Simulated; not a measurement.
Wannier-function calculation, with input and output: SrO

SrO (P6₃/mmc, 4 atoms in the cell), computed with maximally localised Wannier functions of PBE bands, plane waves, PAW, no spin polarisation.

The structure was built on a prototype by a generator. The geometry comes from this level: r2SCAN. It belongs to a series of runs on one base structure; here: anion p.

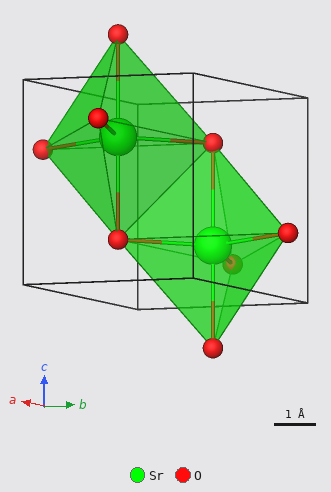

**Figure 1.** The input geometry (polyhedral view of the cell of the calculation, seen at an oblique angle; polyhedra are completed across the faces of the cell).

Results in brief

```tsv
quantity	value
outcome	converged
space group (tolerance 0.01 Å)	P6₃/mmc (194)
electrons treated	32
free energy	−8229.0489 eV
total spread of the Wannier functions	8.088 Å²
Fermi energy	6.032 eV
gap on the k-point mesh	2.66 eV
hardware	4 threads of Arm Neoverse N1, 98 GiB of memory available, shared host
wall time	4.7 s (CPU time 16 s)
peak memory	0.35 GiB
```

The input
```yaml
crystal:
  lattice:
    - [4.270025263, 0.0, 0.0]
    - [-2.1350126315, 3.6979503526, 0.0]
    - [0.0, 0.0, 5.1444570048]
  atoms:
    - { symbol: Sr, position: [0.3333333333, 0.6666666667, 0.25] }
    - { symbol: Sr, position: [0.6666666667, 0.3333333333, 0.75] }
    - { symbol: O, position: [0.6666666667, 0.3333333333, 0.25] }
    - { symbol: O, position: [0.3333333333, 0.6666666667, 0.75] }
kpoints:
  mp_grid: { grid: [6, 6, 4] }
  band_path:
    path:
      - [[0.0, 0.0, 0.0], [0.5, -2.286695077613e-17, 0.0], [0.3333333333333, 0.3333333333333, 0.0], [0.0, 0.0, 0.0], [0.0, 0.0, 0.5], [0.5, -2.286695077613e-17, 0.5], [0.3333333333333, 0.3333333333333, 0.5], [0.0, 0.0, 0.5]]
      - [[0.5, -2.286695077613e-17, 0.5], [0.5, -2.286695077613e-17, 0.0]]
      - [[0.3333333333333, 0.3333333333333, 0.5], [0.3333333333333, 0.3333333333333, 0.0]]
    npoints: 10
hamiltonian:
  xc: pbe
scf:
  occupations: { method: fixed }
  n_extra_bands: 6
output:
  forces: false
  stress: false
  eigenvalues: true
  wannier:
    kmesh: [6, 6, 4]
    projections: [{ species: O, l: p, shell: 2 }]
    minimise: true
    write_hr: true
    conv_tol: 1.0e-08
    max_iter: 3000
```

File wannier.win
```
! dft wannier90 interface
! projections by site (counted from 0) and shell: 2 2P, 3 2P
! states of the run's bands (counted from 1): 11-16
! their least projectability: 0.8806
num_bands = 6
num_wann  = 6
num_iter  = 2000
conv_tol = 1e-8
conv_window = 5
guiding_centres = true
shell_list = 2 1
write_hr = true

begin unit_cell_cart
Ang
        4.270025263023482                      0.0                      0.0
       -2.135012631511741        3.697950352579664                      0.0
                      0.0                      0.0             5.1444570048
end unit_cell_cart

begin atoms_frac
Sr        0.3333333333333333       0.6666666666666666                     0.25
Sr        0.6666666666666666       0.3333333333333333                     0.75
O         0.6666666666666666       0.3333333333333333                     0.25
O         0.3333333333333333       0.6666666666666666                     0.75
end atoms_frac

mp_grid = 6 6 4
```

Launch command:
```bash
dft run input.yaml --threads 4 --pin off --max-ram 3686MiB --backend cpu --events-out ev --progress --plain --runs-dir out
```

Output
```
scf.n_extra_bands = 6 over 16 filled bands (N_el = 32.0): the run solves 22 bands
Engine: dft, aarch64-unknown-linux-gnu
Pseudopotentials: kind: paw
Pseudopotential: Sr, paw, valence charge 10, recommended cutoff 420 eV (normal), Sr.paw
Pseudopotential: O, paw, valence charge 6, recommended cutoff 420 eV (normal), O.paw
Functional definition: PBE
  parameter kappa = 0.804
  parameter beta = 0.06672455060314922
  exchange = pbe_x(kappa = kappa, mu = beta*pi^2/3)
  correlation = pbe_c(beta = beta)
Crystal: 4 atoms, lattice volume = 81.233 Å³
Basis set: ecut = 420 eV, 1583 PW (Γ)
Bands: 22, of which v1, the nominal top of the filled ones, is band 16 counted from 1 (15 counted from 0)
Symmetry: 24 space group operations
Space group: P63/mmc (ITA 194), of the structure as read, at distance tolerance 4.3e-5 Å
k-points: 21 of 144
Non-local potential: Sr, projectors of the file, l = 0: 3, l = 1: 2, l = 2: 2
Non-local potential: O, projectors of the file, l = 0: 2, l = 1: 2, l = 2: 1
PAW form: soft (Blöchl's): semilocal exchange-correlation on the pseudo side does not see the compensation charge
PAW one-centre angular grid: Sr, 110 points (default); XC on 64 Gauss nodes
PAW one-centre angular grid: O, 110 points (default); XC on 64 Gauss nodes
Initial density: superposition of atomic densities (neutral atoms: chi_scale 0, normalization atom), corrected by the library's trained network
Initial wavefunctions: pseudopotential atomic-orbital guess
Functional: x = pbe(κ = 0.804, μ = 0.2195149727645171), c = pbe(β = 0.06672455060314922)
SCF iter   1: F=—  HF=-8229.049570 eV  |F-HF|=—  |Δ(HF+E_count)|=         —  Δρ=1.11e-3  dr2=1.04e-3  ethr=1.77e-3  ⟨swp⟩=5.8  Hψ=2391  notcnv=0  defer=64
preconditioner: auto → Resta (q_TF=auto, 2.336 Å⁻¹)  ε∞=3.0  [insulator: Δε(μ)=2.665 eV  Ē_g=15.231 eV  n_scr=20 (ndim 8)  ℏωp=21.8 eV  f_vac=0.111  ε∞_Penn≈3.0]
SCF iter   2: F=—  HF=-8229.048680 eV  |F-HF|=—  |Δ(HF+E_count)|=   8.89e-4  Δρ=8.82e-4  dr2=4.06e-4  ethr=3.26e-6  ⟨swp⟩=2.9  Hψ=1078  notcnv=0  defer=84
SCF iter   3: F=—  HF=-8229.048770 eV  |F-HF|=—  |Δ(HF+E_count)|=   8.97e-5  Δρ=3.25e-4  dr2=7.11e-5  ethr=1.27e-6  ⟨swp⟩=2.0  Hψ=586  notcnv=0  defer=81
SCF iter   4: F=—  HF=-8229.048929 eV  |F-HF|=—  |Δ(HF+E_count)|=   1.59e-4  Δρ=1.17e-4  dr2=1.75e-5  ethr=2.22e-7  ⟨swp⟩=3.0  Hψ=777  notcnv=0  defer=74
SCF iter   5: F=—  HF=-8229.048946 eV  |F-HF|=—  |Δ(HF+E_count)|=   1.69e-5  Δρ=4.34e-5  dr2=2.04e-6  ethr=5.45e-8  ⟨swp⟩=2.0  Hψ=581  notcnv=0  defer=81
SCF iter   6: F=-8229.048948 eV  HF=-8229.048948 eV  |F-HF|=8.80e-8  |Δ(HF+E_count)|=   2.11e-6  Δρ=5.44e-6  dr2=3.81e-8  ethr=3.13e-10  ⟨swp⟩=10.2  Hψ=2883  notcnv=0
SCF 1 converged in 6 iterations: F = -8229.048948 eV  dr2 = 3.81e-8
  greatest PAW one-centre occupation: 0.987 electrons in one spin orbital (limit 2), on the Sr atom at site 1 (counted from 0), in its partial waves of l = 0
NSCF: frozen V_eff on 93 k-points
NSCF: frozen V_eff on 25 k-points
the Wannier pass solved 25 of the 144 points of its mesh, and has the states at the others by symmetry: states obtained by the crystal's operations at points that were solved too leave a residual of 2.78e-13 eV (read by the count's bands and the next), within 5.56e-6 eV
SCF converged after 6 iterations
Free energy (F): -8229.048948 eV
Harris-Foulkes:  -8229.048948 eV  (|F-HF|=8.80e-8)
Internal energy: -8229.048948 eV  (E = F + TS)
E sigma→0 (E₀):  -8229.048948 eV
Fermi energy:    6.031668 eV
--- Per-component energies (eV) ---
  E_band       = -177.394200
  E_kinetic    = 845.384699
  E_local      = -2095.248629  (includes V_loc(G=0)·N_el)
  E_nonlocal   = 500.181142
  E_hartree    = 620.828190
  E_xc         = -498.255383
  E_vxc        = -517.627543  (∫ρ·V_xc dr)
  E_paw        = -5704.679869  (= ΣΔE_a)
  E_vpaw       = -151.741341  (= ΣTr[D̂ρ^β])
  E_aug_tail   = 0.004817  (compensation charges beyond the density's cutoff)
  E_ewald      = -1897.263916
  E_smearing   = -0.000000  (= −TS)
  E_closure    = 0.000000  (closes the sum)
  Σ components = -8229.048948   (vs F -8229.048948, Δ=0.00e0)
--- Band table (eV; the first three rows and the last of 21) ---
  k-point 0: bands = ["-26.2932", "-26.1242", "-8.9835", "-8.9806", "-8.8373", "-8.4365", "-8.4365", "-8.1373", "-8.1373", "-7.9452", "4.9935", "4.9935", "5.1622", "5.1622", "5.7276", "6.0317", "8.6893", "12.1885", "12.1885", "13.1903", "14.1454", "14.6378"]
  k-point 1: bands = ["-26.2682", "-26.1486", "-9.5579", "-9.3805", "-8.3925", "-8.3925", "-8.1809", "-8.1809", "-8.0253", "-7.5544", "4.9555", "4.9555", "5.0809", "5.0809", "5.2677", "5.3239", "9.2548", "11.9244", "12.7852", "12.7852", "14.6082", "14.6082"]
  k-point 2: bands = ["-26.2080", "-26.2080", "-9.7132", "-9.7132", "-8.2866", "-8.2866", "-8.2866", "-8.2866", "-7.4268", "-7.4268", "4.7983", "4.7983", "4.9605", "4.9605", "4.9605", "4.9605", "10.3852", "10.3852", "13.9231", "13.9231", "13.9231", "13.9231"]
  k-point 20: bands = ["-26.1867", "-26.1867", "-10.4457", "-10.4457", "-8.4569", "-8.4569", "-7.9956", "-7.9956", "-6.7771", "-6.7771", "4.4467", "4.4467", "5.1971", "5.1971", "5.6497", "5.6497", "10.4228", "10.4228", "13.6398", "13.6398", "13.9534", "13.9534"]
Wannier search: line search 1 of at most 3000: gauge-dependent spread (as the search counts it) 0.0431061 Å², largest recent change 1.2e-3 Å² and fall left 3.3e-8 Å² against conv_tol 1.0e-8 Å², 0 stops escaped
```

File wannier.spreads.toml
```
omega_i_ang2 = 8.044674548407428
omega_d_ang2 = 0.00868781522890704
omega_od_ang2 = 0.03441822988056882
omega_total_ang2 = 8.087780593516904
least_projectability = 0.8806199483300641
b_vectors_match_mmn = true
n_iter = 7
converged = true
rejected_fitted_steps = 0

[[wannier]]
r = [2.1350126316060427, 1.2326502662172094, 1.2861142512702446]
spread = 1.2974311492763944

[[wannier]]
r = [0.00000000019076716739954858, 2.465300086390025, 3.8583427536764687]
spread = 1.2974311501903237

[[wannier]]
r = [0.00000000001937874808824668, 2.4551494418674626, 3.8583427535603416]
spread = 1.3732292954024743

[[wannier]]
r = [2.1350126316376112, 1.242800910778772, 1.2861142510251429]
spread = 1.3732292960948067

[[wannier]]
r = [2.13501263170338, 1.2224026285242071, 1.286114251192614]
spread = 1.3732298511821597

[[wannier]]
r = [-0.00000000009764948590010267, 2.4755477242782615, 3.858342753549591]
spread = 1.3732298513701906

[[curvature_check]]
after_line_search = 7
omega_tilde_before_ang2 = 0.04310604510947586
krylov_steps = 22
lowest_ritz_value_ang2 = -2.696568308790161e-7
residual_ang2 = 1.0594673424395333e-19
settled = true
first_negative_step = 6
curvature_along_ang2 = -2.6965683087901605e-7
angle_rad = 0.13636333593786124
omega_tilde_lowest_ang2 = 0.04310603770479897
outcome = "no-descent"
```

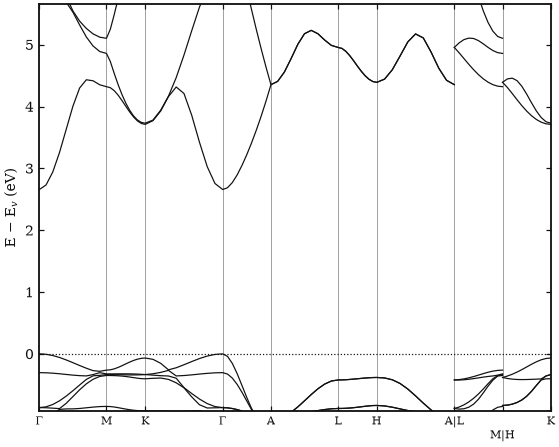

**Figure 2.** Band structure along Γ–M–K–Γ–A–L–H–A|L–M|H–K, with energies from the valence-band top. There is a gap of 2.66 eV on this path, direct, at Γ.
